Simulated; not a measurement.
## Density-of-states calculation of KCuF3 (part 2 of 4)

Continued. System: KCuF3 (10 atoms in the cell). Method: DFT with r2SCAN, PAW plane waves, spin-polarised; cutoff 500 eV, 4×4×6 k-mesh, Fermi–Dirac smearing of 0.042 eV, collinear spins. The structure is a generated one, with these elements put on the sites of a known structure type; it need not be a known phase. It belongs to a series of runs on one base structure; here: another self-consistent electronic state.

Geometry of the input (Å; fractional positions):
```
4.1165  4.1165  0.0000
4.1165  -4.1165  0.0000
0.0000  0.0000  4.1165
Cu 0.0000  0.5000  0.5000
Cu 0.5000  0.0000  0.5000
F  0.0000  0.5000  0.0000
F  0.5000  0.0000  0.0000
F  0.2500  0.7500  0.5000
F  0.7500  0.2500  0.5000
F  0.2500  0.2500  0.5000
F  0.7500  0.7500  0.5000
K  0.0000  0.0000  0.0000
K  0.5000  0.5000  0.0000
```

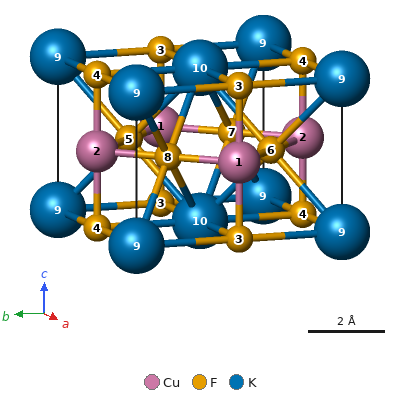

Fig. 1: The structure as given in the input (ball-and-stick view of the cell of the calculation, seen slightly off an axis; atoms are numbered from 1 in the order of the input).

What the program printed, continued:
```
SCF iter   1: F=-21211.869257 eV  HF=-21211.368724 eV  |F-HF|=5.01e-1  |Δ(HF+E_count)|=         —  Δρ=8.85e-3 (↑8.85e-3 ↓8.85e-3)  dr2=3.34e-2  dr2_τ=1.37e-2  dr2_m=1.63e-2  M=-0.004 μB ∫|m|=1.577 μB  β_m=1.00  ethr=3.38e-5  ⟨swp⟩=3.6  Hψ=16562  notcnv=0  defer=2
preconditioner: auto → Kerker (q_TF=auto, 2.572 Å⁻¹)  [metal: Δε(μ)=0.035 eV  Ē_g=17.239 eV  σ=0.042 eV  W_gap=0.20  n_scr=38 (ndim 8)  ℏωp=28.5 eV  f_vac=0.104  D(μ)=5.14/eV (n_scr^D=38)]
spin=Collinear: Kerker preconditioning applied to the charge; magnetization (m = ρ↑ − ρ↓) channel mixes plain (no charge-response kernel on spin).
SCF iter   2: F=-21211.887893 eV  HF=-21211.779411 eV  |F-HF|=1.08e-1  |Δ(HF+E_count)|=   4.11e-1  Δρ=5.79e-3 (↑5.77e-3 ↓5.79e-3)  dr2=1.74e-2  dr2_τ=7.53e-3  dr2_m=2.44e-4  M=0.004 μB ∫|m|=1.580 μB  β_m=0.30  ethr=3.38e-5  ⟨swp⟩=2.1  Hψ=5989  notcnv=0  defer=20  κ⁻¹=1.0e0(r=1)
SCF iter   3: F=-21211.884051 eV  HF=-21211.876609 eV  |F-HF|=7.44e-3  |Δ(HF+E_count)|=   9.72e-2  Δρ=2.95e-3 (↑2.91e-3 ↓2.95e-3)  dr2=1.36e-2  dr2_τ=9.85e-4  dr2_m=2.28e-3  M=-0.048 μB ∫|m|=1.581 μB  β_m=0.30  ethr=1.78e-5  ⟨swp⟩=2.1  Hψ=6058  notcnv=0  defer=22  κ⁻¹=2.2e-1(r=2)
SCF iter   4: F=-21211.894225 eV  HF=-21211.888769 eV  |F-HF|=5.46e-3  |Δ(HF+E_count)|=   1.22e-2  Δρ=1.21e-3 (↑1.21e-3 ↓1.18e-3)  dr2=1.44e-3  dr2_τ=2.57e-4  dr2_m=2.36e-4  M=-0.005 μB ∫|m|=1.582 μB  β_m=0.30  ethr=1.39e-5  ⟨swp⟩=2.0  Hψ=3584  notcnv=0  defer=25  κ⁻¹=4.8e-2(r=3)
SCF iter   5: F=-21211.894931 eV  HF=-21211.893103 eV  |F-HF|=1.83e-3  |Δ(HF+E_count)|=   4.33e-3  Δρ=4.87e-4 (↑4.62e-4 ↓4.87e-4)  dr2=4.45e-4  dr2_τ=1.30e-5  dr2_m=1.45e-4  M=-0.006 μB ∫|m|=1.583 μB  β_m=0.30  ethr=1.47e-6  ⟨swp⟩=2.0  Hψ=5919  notcnv=0  defer=52  κ⁻¹=3.7e-3(r=4)
SCF iter   6: F=-21211.895053 eV  HF=-21211.894164 eV  |F-HF|=8.89e-4  |Δ(HF+E_count)|=   1.06e-3  Δρ=3.64e-4 (↑3.64e-4 ↓3.56e-4)  dr2=2.85e-4  dr2_τ=8.07e-6  dr2_m=8.26e-5  M=-0.012 μB ∫|m|=1.583 μB  β_m=1.00  ethr=4.54e-7  ⟨swp⟩=2.0  Hψ=5238  notcnv=0  defer=52  κ⁻¹=2.0e-4(r=5)
SCF iter   7: F=-21211.894176 eV  HF=-21211.894548 eV  |F-HF|=3.72e-4  |Δ(HF+E_count)|=   3.84e-4  Δρ=8.88e-4 (↑8.88e-4 ↓7.42e-4)  dr2=1.43e-3  dr2_τ=7.51e-6  dr2_m=4.58e-4  M=0.009 μB ∫|m|=1.583 μB  β_m=0.30  ethr=2.91e-7  ⟨swp⟩=2.1  Hψ=4243  notcnv=0  defer=52  κ⁻¹=1.4e-4(r=6)
SCF iter   8: F=-21211.895365 eV  HF=-21211.894952 eV  |F-HF|=4.13e-4  |Δ(HF+E_count)|=   4.03e-4  Δρ=3.13e-4 (↑3.13e-4 ↓1.61e-4)  dr2=9.32e-5  dr2_τ=2.67e-6  dr2_m=5.48e-5  M=0.000 μB ∫|m|=1.582 μB  β_m=0.30  ethr=2.91e-7  ⟨swp⟩=2.0  Hψ=4476  notcnv=0  defer=52  κ⁻¹=5.7e-5(r=7)
SCF iter   9: F=-21211.895326 eV  HF=-21211.895206 eV  |F-HF|=1.20e-4  |Δ(HF+E_count)|=   2.55e-4  Δρ=3.37e-4 (↑3.37e-4 ↓2.37e-4)  dr2=1.70e-4  dr2_τ=9.64e-7  dr2_m=6.90e-5  M=0.003 μB ∫|m|=1.582 μB  β_m=0.30  ethr=9.51e-8  ⟨swp⟩=2.0  Hψ=4084  notcnv=0  defer=52  κ⁻¹=1.5e-5(r=8)
SCF iter  10: F=-21211.895395 eV  HF=-21211.895349 eV  |F-HF|=4.62e-5  |Δ(HF+E_count)|=   1.42e-4  Δρ=2.74e-4 (↑1.75e-4 ↓2.74e-4)  dr2=1.31e-4  dr2_τ=5.62e-7  dr2_m=3.05e-5  M=-0.006 μB ∫|m|=1.582 μB  β_m=0.30  ethr=9.51e-8  ⟨swp⟩=2.0  Hψ=2986  notcnv=0  defer=52  κ⁻¹=2.0e-6(r=8)
SCF iter  11: F=-21211.895303 eV  HF=-21211.895430 eV  |F-HF|=1.27e-4  |Δ(HF+E_count)|=   8.11e-5  Δρ=3.55e-4 (↑2.45e-4 ↓3.55e-4)  dr2=2.53e-4  dr2_τ=8.07e-7  dr2_m=5.27e-5  M=-0.010 μB ∫|m|=1.581 μB  β_m=0.30  ethr=9.51e-8  ⟨swp⟩=1.0  Hψ=2712  notcnv=0  defer=52  κ⁻¹=1.5e-5(r=8)
SCF iter  12: F=-21211.895273 eV  HF=-21211.895475 eV  |F-HF|=2.01e-4  |Δ(HF+E_count)|=   4.49e-5  Δρ=3.63e-4 (↑2.56e-4 ↓3.63e-4)  dr2=2.89e-4  dr2_τ=9.64e-7  dr2_m=5.30e-5  M=-0.012 μB ∫|m|=1.581 μB  β_m=0.30  ethr=9.51e-8  ⟨swp⟩=1.0  Hψ=2684  notcnv=0  defer=52  κ⁻¹=2.8e-6(r=8)
SCF iter  13: F=-21211.894760 eV  HF=-21211.895519 eV  |F-HF|=7.59e-4  |Δ(HF+E_count)|=   4.43e-5  Δρ=6.05e-4 (↑4.98e-4 ↓6.05e-4)  dr2=9.13e-4  dr2_τ=2.32e-6  dr2_m=1.60e-4  M=-0.020 μB ∫|m|=1.581 μB  β_m=0.30  ethr=9.51e-8  ⟨swp⟩=1.0  Hψ=2699  notcnv=0  defer=52  κ⁻¹=2.4e-6(r=8)
SCF iter  14: F=-21211.894378 eV  HF=-21211.895541 eV  |F-HF|=1.16e-3  |Δ(HF+E_count)|=   2.23e-5  Δρ=6.96e-4 (↑6.08e-4 ↓6.96e-4)  dr2=1.32e-3  dr2_τ=3.69e-6  dr2_m=2.15e-4  M=-0.026 μB ∫|m|=1.580 μB  β_m=0.30  ethr=9.51e-8  ⟨swp⟩=1.4  Hψ=2701  notcnv=0  defer=52  κ⁻¹=5.4e-6(r=8)
SCF iter  15: F=-21211.892340 eV  HF=-21211.895616 eV  |F-HF|=3.28e-3  |Δ(HF+E_count)|=   7.50e-5  Δρ=1.14e-3 (↑1.06e-3 ↓1.14e-3)  dr2=3.70e-3  dr2_τ=9.13e-6  dr2_m=6.24e-4  M=-0.041 μB ∫|m|=1.580 μB  β_m=0.30  ethr=9.51e-8  ⟨swp⟩=1.0  Hψ=2685  notcnv=0  defer=52  κ⁻¹=3.2e-6(r=8)
SCF iter  16: F=-21211.886976 eV  HF=-21211.895793 eV  |F-HF|=8.82e-3  |Δ(HF+E_count)|=   1.76e-4  Δρ=1.84e-3 (↑1.79e-3 ↓1.84e-3)  dr2=9.95e-3  dr2_τ=2.49e-5  dr2_m=1.71e-3  M=-0.065 μB ∫|m|=1.581 μB  β_m=0.30  ethr=9.51e-8  ⟨swp⟩=1.7  Hψ=2732  notcnv=0  defer=52  κ⁻¹=1.9e-6(r=8)
SCF iter  17: F=-21211.871542 eV  HF=-21211.896303 eV  |F-HF|=2.48e-2  |Δ(HF+E_count)|=   5.10e-4  Δρ=3.07e-3 (↑3.06e-3 ↓3.07e-3)  dr2=2.80e-2  dr2_τ=7.01e-5  dr2_m=4.88e-3  M=-0.106 μB ∫|m|=1.582 μB  β_m=0.30  ethr=9.51e-8  ⟨swp⟩=2.0  Hψ=3501  notcnv=0  defer=52  κ⁻¹=4.1e-7(r=8)
SCF iter  18: F=-21211.826572 eV  HF=-21211.897840 eV  |F-HF|=7.13e-2  |Δ(HF+E_count)|=   1.54e-3  Δρ=5.26e-3 (↑5.26e-3 ↓5.14e-3)  dr2=8.07e-2  dr2_τ=2.02e-4  dr2_m=1.41e-2  M=-0.177 μB ∫|m|=1.585 μB  β_m=0.30  ethr=9.51e-8  ⟨swp⟩=2.0  Hψ=4963  notcnv=0  defer=52  κ⁻¹=1.1e-7(r=8)
SCF iter  19: F=-21211.705263 eV  HF=-21211.902226 eV  |F-HF|=1.97e-1  |Δ(HF+E_count)|=   4.39e-3  Δρ=8.82e-3 (↑8.82e-3 ↓8.39e-3)  dr2=2.23e-1  dr2_τ=5.59e-4  dr2_m=3.81e-2  M=-0.289 μB ∫|m|=1.596 μB  β_m=0.30  ethr=9.51e-8  ⟨swp⟩=2.0  Hψ=5057  notcnv=0  defer=52  κ⁻¹=3.3e-8(r=8)
SCF iter  20: F=-21211.399765 eV  HF=-21211.913779 eV  |F-HF|=5.14e-1  |Δ(HF+E_count)|=   1.16e-2  Δρ=1.44e-2 (↑1.44e-2 ↓1.32e-2)  dr2=5.81e-1  dr2_τ=1.46e-3  dr2_m=9.59e-2  M=-0.461 μB ∫|m|=1.628 μB  β_m=0.30  ethr=9.51e-8  ⟨swp⟩=2.0  Hψ=5084  notcnv=0  defer=55  κ⁻¹=8.9e-9(r=8)
SCF iter  21: F=-21210.690984 eV  HF=-21211.941833 eV  |F-HF|=1.25e0  |Δ(HF+E_count)|=   2.81e-2  Δρ=2.27e-2 (↑2.27e-2 ↓1.97e-2)  dr2=1.41e0  dr2_τ=3.59e-3  dr2_m=2.21e-1  M=-0.711 μB ∫|m|=1.700 μB  β_m=0.30  ethr=9.51e-8  ⟨swp⟩=2.6  Hψ=5316  notcnv=0  defer=87  κ⁻¹=3.8e-9(r=8)
SCF iter  22: F=-21209.857774 eV  HF=-21211.999726 eV  |F-HF|=2.14e0  |Δ(HF+E_count)|=   5.79e-2  Δρ=2.88e-2 (↑2.88e-2 ↓2.38e-2)  dr2=2.39e0  dr2_τ=6.35e-3  dr2_m=2.88e-1  M=-0.905 μB ∫|m|=1.774 μB  β_m=0.30  ethr=9.51e-8  ⟨swp⟩=3.0  Hψ=6134  notcnv=0  defer=116  κ⁻¹=4.1e-9(r=8)
SCF iter  23: F=-21209.292801 eV  HF=-21212.066915 eV  |F-HF|=2.77e0  |Δ(HF+E_count)|=   6.72e-2  Δρ=3.10e-2 (↑3.10e-2 ↓2.47e-2)  dr2=3.04e0  dr2_τ=8.32e-3  dr2_m=2.39e-1  M=-0.999 μB ∫|m|=1.821 μB  β_m=0.30  ethr=9.51e-8  ⟨swp⟩=3.0  Hψ=6219  notcnv=0  defer=122  κ⁻¹=3.1e-9(r=8)
SCF iter  24: F=-21209.031776 eV  HF=-21212.119534 eV  |F-HF|=3.09e0  |Δ(HF+E_count)|=   5.26e-2  Δρ=3.07e-2 (↑3.07e-2 ↓2.44e-2)  dr2=3.33e0  dr2_τ=8.89e-3  dr2_m=1.49e-1  M=-1.026 μB ∫|m|=1.843 μB  β_m=0.30  ethr=9.51e-8  ⟨swp⟩=3.0  Hψ=5998  notcnv=0  defer=131  κ⁻¹=5.9e-9(r=8)
SCF iter  25: F=-21208.746964 eV  HF=-21212.153913 eV  |F-HF|=3.41e0  |Δ(HF+E_count)|=   3.44e-2  Δρ=3.07e-2 (↑3.07e-2 ↓2.49e-2)  dr2=3.65e0  dr2_τ=8.93e-3  dr2_m=9.74e-2  M=-1.055 μB ∫|m|=1.858 μB  β_m=0.88  ethr=9.51e-8  ⟨swp⟩=2.6  Hψ=5549  notcnv=0  defer=157
Mixer restart at iter 25: flushing history
spin-set hold released at iteration 25 (site moments' squared step at or under half its running peak, from the soft ceiling on): the magnetisation degrees of freedom join the quasi-Newton model from the next iteration; the mixer history was flushed
SCF iter  26: F=-21202.582169 eV  HF=-21212.174374 eV  |F-HF|=9.59e0  |Δ(HF+E_count)|=   2.05e-2  Δρ=7.37e-2 (↑7.37e-2 ↓5.55e-2)  dr2=9.83e0  dr2_τ=2.07e-2  dr2_m=2.76e0  M=0.556 μB ∫|m|=1.316 μB  β_m=0.69  ethr=9.51e-8  ⟨swp⟩=4.5  Hψ=10243  notcnv=0  defer=174  κ⁻¹=1.0e0(r=1)
SCF iter  27: F=-21210.985803 eV  HF=-21211.890716 eV  |F-HF|=9.05e-1  |Δ(HF+E_count)|=   2.84e-1  Δρ=1.60e-2 (↑1.44e-2 ↓1.60e-2)  dr2=1.02e0  dr2_τ=1.53e-3  dr2_m=7.26e-2  M=-0.913 μB ∫|m|=1.729 μB  β_m=1.20  ethr=9.51e-8  ⟨swp⟩=5.0  Hψ=11025  notcnv=0  defer=191  κ⁻¹=1.4e-3(r=2)
SCF iter  28: F=-21211.852320 eV  HF=-21211.822332 eV  |F-HF|=3.00e-2  |Δ(HF+E_count)|=   6.84e-2  Δρ=2.09e-3 (↑2.09e-3 ↓2.05e-3)  dr2=1.43e-2  dr2_τ=1.82e-4  dr2_m=1.72e-3  M=-0.617 μB ∫|m|=1.580 μB  β_m=1.20  ethr=9.51e-8  ⟨swp⟩=3.0  Hψ=8262  notcnv=0  defer=194  κ⁻¹=4.6e-4(r=3)
SCF iter  29: F=-21211.864842 eV  HF=-21211.841008 eV  |F-HF|=2.38e-2  |Δ(HF+E_count)|=   1.87e-2  Δρ=1.05e-3 (↑1.05e-3 ↓9.78e-4)  dr2=6.82e-3  dr2_τ=2.40e-5  dr2_m=3.39e-4  M=-0.598 μB ∫|m|=1.559 μB  β_m=1.20  ethr=9.51e-8  ⟨swp⟩=3.0  Hψ=7484  notcnv=0  defer=194  κ⁻¹=7.6e-5(r=4)
SCF iter  30: F=-21211.851468 eV  HF=-21211.861122 eV  |F-HF|=9.65e-3  |Δ(HF+E_count)|=   2.01e-2  Δρ=4.94e-3 (↑4.94e-3 ↓3.19e-3)  dr2=4.27e-2  dr2_τ=1.05e-4  dr2_m=8.22e-3  M=-0.479 μB ∫|m|=1.506 μB  β_m=1.20  ethr=9.51e-8  ⟨swp⟩=3.0  Hψ=7022  notcnv=0  defer=194  κ⁻¹=9.4e-6(r=5)
SCF iter  31: F=-21211.850790 eV  HF=-21211.868682 eV  |F-HF|=1.79e-2  |Δ(HF+E_count)|=   7.56e-3  Δρ=4.63e-3 (↑4.63e-3 ↓3.20e-3)  dr2=4.33e-2  dr2_τ=9.23e-5  dr2_m=7.68e-3  M=-0.453 μB ∫|m|=1.495 μB  β_m=1.20  ethr=9.51e-8  ⟨swp⟩=2.6  Hψ=5382  notcnv=0  defer=193  κ⁻¹=3.0e-6(r=6)
SCF iter  32: F=-21211.879179 eV  HF=-21211.877881 eV  |F-HF|=1.30e-3  |Δ(HF+E_count)|=   9.20e-3  Δρ=1.41e-3 (↑1.41e-3 ↓1.13e-3)  dr2=4.17e-3  dr2_τ=1.01e-5  dr2_m=1.14e-3  M=-0.444 μB ∫|m|=1.500 μB  β_m=1.20  ethr=9.51e-8  ⟨swp⟩=3.0  Hψ=6857  notcnv=0  defer=192  κ⁻¹=4.5e-7(r=7)
SCF iter  33: F=-21211.877185 eV  HF=-21211.881058 eV  |F-HF|=3.87e-3  |Δ(HF+E_count)|=   3.18e-3  Δρ=1.93e-3 (↑1.93e-3 ↓1.84e-3)  dr2=7.95e-3  dr2_τ=2.22e-5  dr2_m=2.65e-3  M=-0.401 μB ∫|m|=1.496 μB  β_m=1.20  ethr=9.51e-8  ⟨swp⟩=2.0  Hψ=5502  notcnv=0  defer=189  κ⁻¹=2.6e-7(r=8)
SCF iter  34: F=-21211.877719 eV  HF=-21211.881559 eV  |F-HF|=3.84e-3  |Δ(HF+E_count)|=   5.01e-4  Δρ=1.89e-3 (↑1.89e-3 ↓1.85e-3)  dr2=7.66e-3  dr2_τ=2.20e-5  dr2_m=2.64e-3  M=-0.392 μB ∫|m|=1.496 μB  β_m=1.20  ethr=9.51e-8  ⟨swp⟩=2.0  Hψ=4485  notcnv=0  defer=189  κ⁻¹=2.0e-8(r=8)
SCF iter  35: F=-21211.880180 eV  HF=-21211.881705 eV  |F-HF|=1.52e-3  |Δ(HF+E_count)|=   1.45e-4  Δρ=1.66e-3 (↑1.66e-3 ↓1.60e-3)  dr2=5.90e-3  dr2_τ=1.58e-5  dr2_m=1.91e-3  M=-0.380 μB ∫|m|=1.503 μB  β_m=1.20  ethr=9.51e-8  ⟨swp⟩=2.0  Hψ=5044  notcnv=0  defer=189  κ⁻¹=3.8e-7(r=8)
SCF iter  36: F=-21211.878462 eV  HF=-21211.884890 eV  |F-HF|=6.43e-3  |Δ(HF+E_count)|=   3.19e-3  Δρ=2.37e-3 (↑2.37e-3 ↓2.18e-3)  dr2=1.28e-2  dr2_τ=2.79e-5  dr2_m=3.41e-3  M=-0.288 μB ∫|m|=1.516 μB  β_m=1.20  ethr=9.51e-8  ⟨swp⟩=2.8  Hψ=5784  notcnv=0  defer=187  κ⁻¹=3.3e-6(r=8)
SCF iter  37: F=-21211.867004 eV  HF=-21211.887701 eV  |F-HF|=2.07e-2  |Δ(HF+E_count)|=   2.81e-3  Δρ=3.63e-3 (↑3.63e-3 ↓3.21e-3)  dr2=3.11e-2  dr2_τ=6.36e-5  dr2_m=7.31e-3  M=-0.194 μB ∫|m|=1.531 μB  β_m=1.20  ethr=9.51e-8  ⟨swp⟩=2.5  Hψ=5375  notcnv=0  defer=186  κ⁻¹=1.9e-6(r=8)
SCF iter  38: F=-21211.862930 eV  HF=-21211.887464 eV  |F-HF|=2.45e-2  |Δ(HF+E_count)|=   2.37e-4  Δρ=3.84e-3 (↑3.84e-3 ↓3.48e-3)  dr2=3.54e-2  dr2_τ=7.33e-5  dr2_m=8.27e-3  M=-0.209 μB ∫|m|=1.522 μB  β_m=1.20  ethr=9.51e-8  ⟨swp⟩=2.0  Hψ=5348  notcnv=0  defer=185  κ⁻¹=7.2e-6(r=8)
SCF iter  39: F=-21211.859477 eV  HF=-21211.889002 eV  |F-HF|=2.95e-2  |Δ(HF+E_count)|=   1.54e-3  Δρ=4.14e-3 (↑4.14e-3 ↓3.77e-3)  dr2=4.15e-2  dr2_τ=8.61e-5  dr2_m=9.72e-3  M=-0.161 μB ∫|m|=1.534 μB  β_m=1.20  ethr=9.51e-8  ⟨swp⟩=2.4  Hψ=5161  notcnv=0  defer=185  κ⁻¹=6.9e-6(r=8)
SCF iter  40: F=-21211.859944 eV  HF=-21211.891037 eV  |F-HF|=3.11e-2  |Δ(HF+E_count)|=   2.04e-3  Δρ=4.31e-3 (↑4.31e-3 ↓3.51e-3)  dr2=4.34e-2  dr2_τ=8.36e-5  dr2_m=9.16e-3  M=-0.070 μB ∫|m|=1.569 μB  β_m=1.20  ethr=9.51e-8  ⟨swp⟩=3.0  Hψ=6557  notcnv=0  defer=184  κ⁻¹=4.9e-5(r=8)
SCF iter  41: F=-21211.892842 eV  HF=-21211.889948 eV  |F-HF|=2.89e-3  |Δ(HF+E_count)|=   1.09e-3  Δρ=5.73e-4 (↑5.73e-4 ↓3.06e-4)  dr2=3.99e-4  dr2_τ=1.56e-6  dr2_m=1.73e-4  M=-0.162 μB ∫|m|=1.570 μB  β_m=1.20  ethr=9.51e-8  ⟨swp⟩=2.0  Hψ=5393  notcnv=0  defer=171  κ⁻¹=7.8e-6(r=8)
```

Run time: the run behind this (10 atoms in its input) needed 4.4 min (wall time) on 2 threads of Arm Neoverse V1. Command: `dft run input.yaml --threads 2 --pin off --max-ram 5120MiB --backend cpu --events-out ev --progress --plain --runs-dir out`. The host was shared, and the program was a development build.
